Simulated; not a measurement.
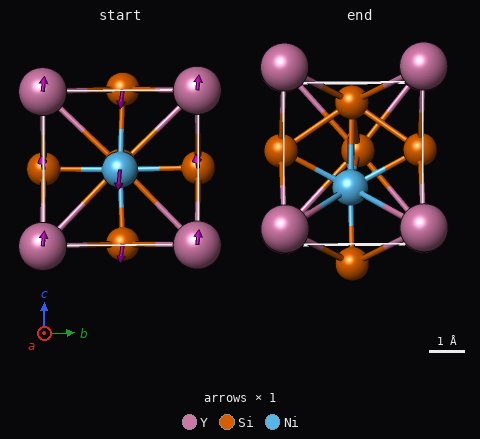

The structure of solid YSi3Ni (built on the cubic perovskite type) (coarse preliminary run) before (left) and after (right) a relaxation, at one scale. The purple arrows give the displacements (the part carried along by the change of the cell is left out), at their true length.

Style: ball-and-stick. Shown: the cell of the calculation, along the a axis.

Level of theory: DFT PBE, scalar-relativistic, plane waves, PAW.

The input:
```yaml
crystal:
  lattice:
    - [4.5438883935, 0.0683944056, -0.045864093]
    - [0.0683944056, 4.4964693273, 0.0187068331]
    - [-0.045864093, 0.0187068331, 4.4987805649]
  atoms:
    - { symbol: "Y", position: [4.79887e-05, -0.0049554469, -0.0039280184] }
    - { symbol: Si, position: [1.0134575, 0.495625357, 0.5136031426] }
    - { symbol: Si, position: [0.4969406127, 0.0011549222, 0.4958521634] }
    - { symbol: Si, position: [0.4965590273, 0.5127973051, 0.0068435784] }
    - { symbol: Ni, position: [0.4929948714, 0.4953778626, 0.487629134] }
basis:
  ecutwfc: 420
kpoints:
  mp_grid: { grid: [6, 6, 6] }
hamiltonian:
  xc: pbe
scf:
  occupations: { method: gaussian, width: 0.1 }
output:
  forces: true
  stress: true
  eigenvalues: true
relax:
  adjacent_minimum: "off"
  f_tol: 0.015
  max_steps: 120
  cell: { stress_tol: 0.15 }
```

Run as
```bash
dft run input.yaml --threads 1 --pin off --max-ram 2560MiB --backend cpu --events-out ev --progress --plain --runs-dir out
```

Summarise the run.

Over 13 accepted moves (14 points after the start) the energy falls by 2.563 eV per cell of the calculation. Largest force component: 0.99 eV/Å at the start, 0.0063 eV/Å at the end. Pressure: 0.02 GPa at the start and −0.01 GPa at the end. The SCF was repeated once at an unchanged geometry on a basis and grid sized afresh for the cell, which shifted the energy by 0.8 meV per cell of the calculation at most. The largest move relative to the cell is that of Ni5, 0.64 Å roughly along −c. Largest moves by element: Ni 0.64 Å, Si 0.60 Å, Y 0.48 Å. The drawn cell changes as follows: a 4.545 → 4.299 Å (−5.4 %), b 4.497 → 4.048 Å (−10.0 %), c 4.499 → 4.701 Å (+4.5 %), α 89.5° → 89.7°, β 91.2° → 90.1°, γ 88.3° → 87.9°; the volume changes by −11.0 %. Some distances before and after: Y1–Ni5 3.893 → 3.084 Å, Si3–Si4 3.266 → 2.510 Å, Y1–Ni5 (another image) 3.904 → 3.159 Å, Si3–Si4 (another image) 3.166 → 2.450 Å. New near contacts form, among them: Y1–Ni5 (3.79 → 3.13 Å), Y1–Ni5 (3.89 → 3.08 Å), Y1–Ni5 (3.90 → 3.16 Å). Among the angles between lasting bonds that change: Ni5–Si3–Ni5 177.9° → 121.1°, Si3–Ni5–Si3 177.9° → 121.1°, Si2–Ni5–Si2 174.1° → 125.1°. The space group stays P1 (No. 1).

Limits of the set-up: an element that often carries a moment was run without spin polarisation.

The PBE cell relaxation behind this (5 atoms in its input) took 7.2 min of wall time on one thread of Arm Neoverse V2, with a peak memory of 0.51 GiB. The host was shared, and the program was a development build.
